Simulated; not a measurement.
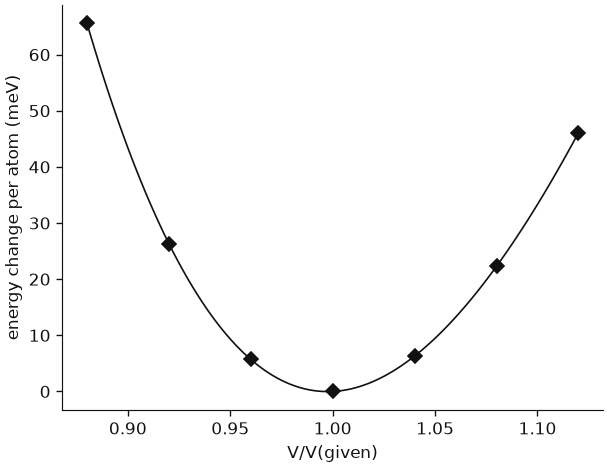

The picture above shows the energy change per atom against V/V(given).

How it was computed, with an electronic-structure code: plane-wave DFT, scalar-relativistic PAW made under PBE with cores redone for the functional, no dispersion; the given relaxed cell is scaled uniformly, energy at zero smearing counts from the unscaled cell, pressure at the given Fermi-Dirac smearing is positive in compression. Level: PBEsol, no spin polarisation.

For which of these solids was it computed?
A. Na, Pm-3m (No. 221), 38.9 Å³/atom
B. Al, Im-3m (No. 229), 16.6 Å³/atom
C. As, Fm-3m (No. 225), 18.4 Å³/atom

B, Al: energy change per atom from 0.00 meV to 65.62 meV, V0 16.56 Å³/atom, B0 73 GPa. The others give: Na, energy change per atom from 0.00 meV to 13.28 meV, V0 38.85 Å³/atom, B0 6.37 GPa; As, energy change per atom from 0.00 meV to 93.71 meV, V0 18.45 Å³/atom, B0 91.5 GPa.

Run times: 21 timed runs behind this (PBEsol equation of state) needed 0.47 to 0.76 s of wall time each (median 0.59 s), on 2 threads of Arm Neoverse V1 (where recorded). Some hosts were shared with other jobs. The program was a development build.
